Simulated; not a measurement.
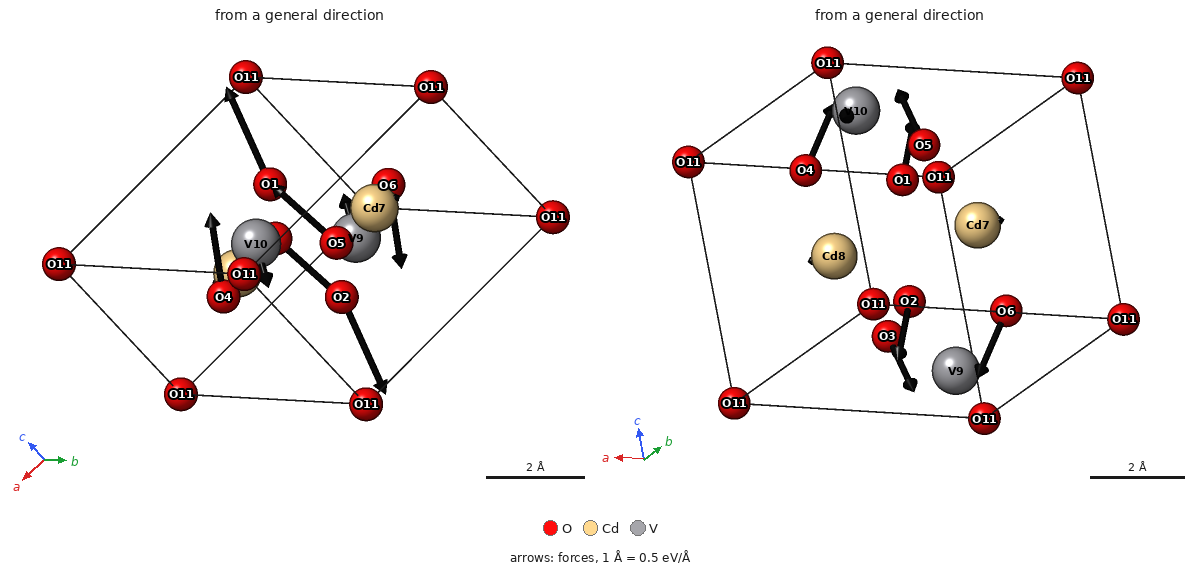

Spheres-only drawing of the structure, looking from two general directions. The simulation cell is drawn as a box. The arrows are the computed forces on the atoms.

System: V$_{2}$Cd$_{2}$O$_{7}$. Electronic-structure method: DFT, PAW plane waves, r2SCAN. Parameters: a cutoff energy of 500 eV, a 5×5×5 k-point grid, Fermi-Dirac smearing of 0.1 eV, no spin polarisation.

Q: Are the forces small enough to call this converged?

A: No. The atoms still feel forces of up to about 0.95 eV/Å, far above a usual threshold of 0.01 to 0.03 eV/Å.

Q: Identify the atom with the maximum force.

A: O1 and O2, about 0.95 eV/Å.

Shown is a generated cell, made by putting these elements into a known structure type (the compound may or may not exist in this form), as it stood before any relaxation. It went into a calculation with the program.

Cost: the run behind this (11 atoms in its input) took 3.1 min of wall time on one thread (processor not recorded). The program was a development build.
